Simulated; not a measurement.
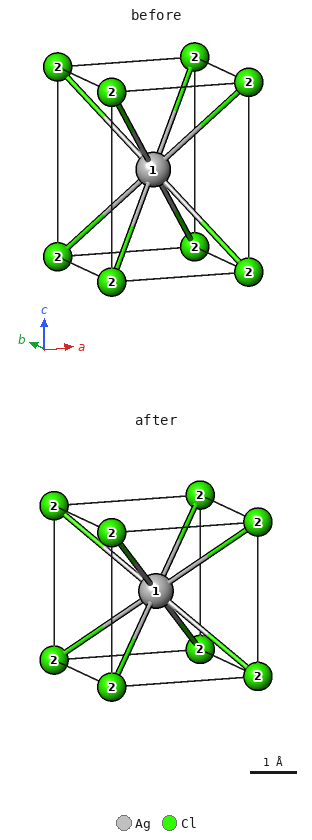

The structure of a crystal of AgCl (built on the CuAu (L1_0)_123 type) before (top) and after (bottom) a relaxation, at one scale.

A ball-and-stick model of the cell of the calculation, seen slightly off an axis.

Case: CuAu (L1_0) type (P4/mmm, No. 123).

The calculation used DFT PBE, scalar-relativistic, plane waves, PAW.

Input file:
```yaml
crystal:
  lattice:
    - [3.2174796242, 0.0, 0.0]
    - [0.0, 3.2174796242, 0.0]
    - [0.0, 0.0, 4.2171965074]
  atoms:
    - { symbol: Ag, position: [0.5, 0.5, 0.5] }
    - { symbol: Cl, position: [0.0, 0.0, 0.0] }
basis:
  ecutwfc: 420
kpoints:
  mp_grid: { grid: [18, 18, 14] }
hamiltonian:
  xc: pbe
scf:
  occupations: { method: gaussian, width: 0.1 }
output:
  forces: true
  stress: true
  eigenvalues: true
relax:
  adjacent_minimum: "off"
  f_tol: 0.01
  max_steps: 80
  cell: { stress_tol: 0.05 }
```

Launched with:
```bash
dft run input.yaml --threads 1 --pin off --max-ram 2560MiB --backend cpu --events-out ev --progress --plain --runs-dir out
```

What changed between the two?

Answer. After 5 accepted moves (6 points after the start) the energy has fallen by 0.319 eV per cell of the calculation. All forces vanish by symmetry, so only the cell relaxes. The pressure goes from −2.73 to −0.01 GPa. At 1 point the geometry stayed and the basis and grid were re-selected for the new cell (energy shift of 0.4 meV per cell of the calculation at most each time). No atom moves by more than 0.005 Å relative to the cell. The volume changes by −7.5 %, with a = b 3.217 → 3.432 Å (+6.7 %), c 4.217 → 3.431 Å (−18.7 %). Among the contacts that change: Ag1–Cl2 3.102 → 2.972 Å. The space group (tolerance 0.01 Å) goes from P4/mmm (No. 123) to Pm-3m (No. 221). Cost: 110 s on 1 thread of Arm Neoverse V2 (shared host), peak memory 0.54 GiB.
